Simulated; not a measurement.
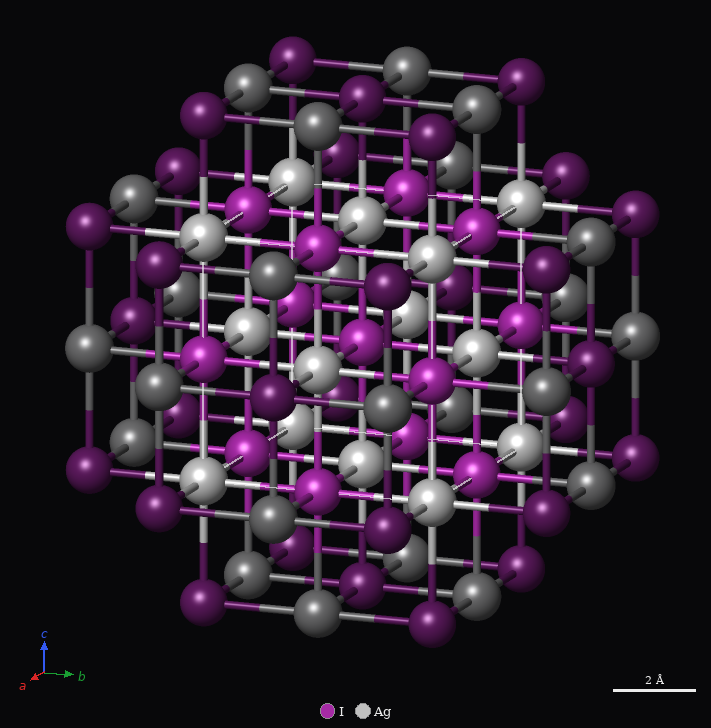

The image is a ball-and-stick drawing of a crystal, viewed slightly off an axis. Thin lines show the drawn cell (a repeat of the simulation cell), with boundary atoms drawn in all their periodic places. Atoms just outside the outline that bond to atoms inside are added, in fainter colours.

AgI, a = 5.985 Å, b = 5.985 Å, c = 6.125 Å, α = 90.00°, β = 90.00°, γ = 90.00°. Strictly the space group is I4/mmm (No. 139, within 0.01 Å). It is a distorted form of a face-centred cubic structure, space group Fm-3m (No. 225) within 0.25 Å: rock salt (NaCl type). Its origin is a structure type filled with these elements by a generator (whether the compound takes this form wasn't checked). The cell was then strained or its atoms displaced on purpose. It went into a calculation with the program.

This one geometry was computed with an electronic-structure code (DFT, plane waves, PAW) at three levels of theory: PBE, r2SCAN and HSE06. It was relaxed with r2SCAN and then strained.

Q: How does the band gap change with the level of theory?

A: PBE: a gap of 0.46 eV, indirect; r2SCAN: a gap of 0.95 eV, indirect; HSE06: a gap of 1.57 eV, indirect.

Q: Collect the results in a table.

A:
| level | cutoff (eV) | k-mesh of the run's cell | gap (eV) | pressure (GPa) |
| --- | --- | --- | --- | --- |
| PBE | 420 | 8×8×8 | 0.46 | 2.6 |
| r2SCAN | 500 | 8×8×8 | 0.95 | 2.1 |
| HSE06 | 420 | 6×6×6 | 1.57 | 2.5 |

Gaps are taken on the k-mesh or band path of each run.

Wall time of the runs with 2 atoms in the input: PBE single point, 2 s; r2SCAN single point, 5.3 s; HSE06 single point, 88 s. They ran on 4 threads of Arm Neoverse N1. Launch command: `dft run input.yaml --threads 4 --pin off --max-ram 3686MiB --backend cpu --events-out ev --progress --plain --runs-dir out`. This isn't a like-for-like benchmark. The hosts were shared, so the times are rough. The program was a development build.
